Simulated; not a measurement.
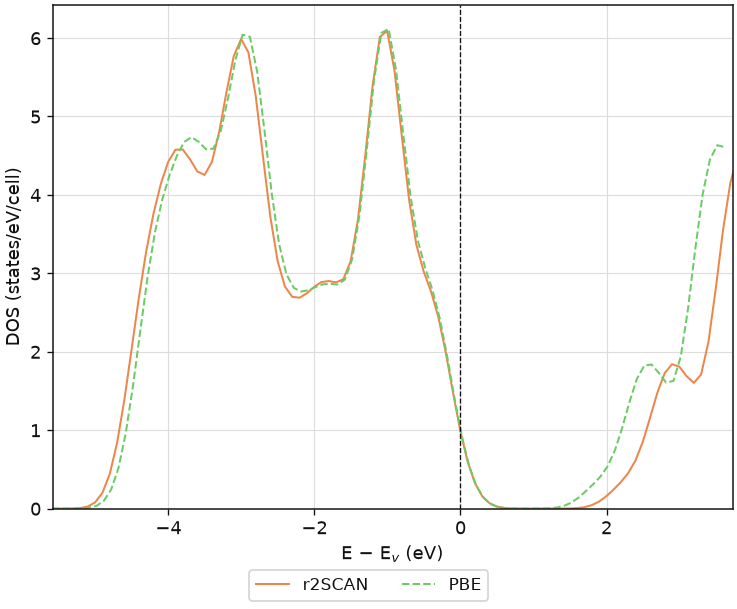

Total densities of states of cubic perovskite-type SrTiO₃, space group Pm-3m (No. 221), 5 atoms in the cell, relaxed with r2SCAN, then under +1 % hydrostatic strain (cubic a = 3.946 Å), by two methods on the same cell. The DOS curves are built from the levels of the k mesh with Gaussians 0.55 eV wide, which also blur the band edges; ripples of that width can come from the mesh. Each is counted from its own valence-band top.

### What changes from one method to the other?

r2SCAN gives a gap of 2.19 eV and PBE gives a gap of 1.83 eV.

Settings. r2SCAN: built-in PAW set, no spin polarisation, no spin-orbit coupling, 6×6×6 k mesh, 500 eV cutoff, fixed occupations. PBE: built-in PAW set, no spin polarisation, no spin-orbit coupling, 6×6×6 k mesh, 420 eV cutoff, Fermi-Dirac smearing of 0.02 eV.

Gaps are the smallest over all k points computed. The cell is at −5 GPa in r2SCAN and −1 GPa in PBE. LDA, GGA and most meta-GGA functionals understate gaps. The cell was built by a generator and needn't be a form met in nature. r2SCAN: the PAW data sets were made with another functional.

Wall-clock times with 5 atoms in the input: PBE single point, 1.3 s; r2SCAN single point, 2.5 s. They ran on 2 threads of AMD EPYC 7R13 (Zen 3). Each time covers all that its run computed. The hosts were shared, so the times are rough. The program was a development build.
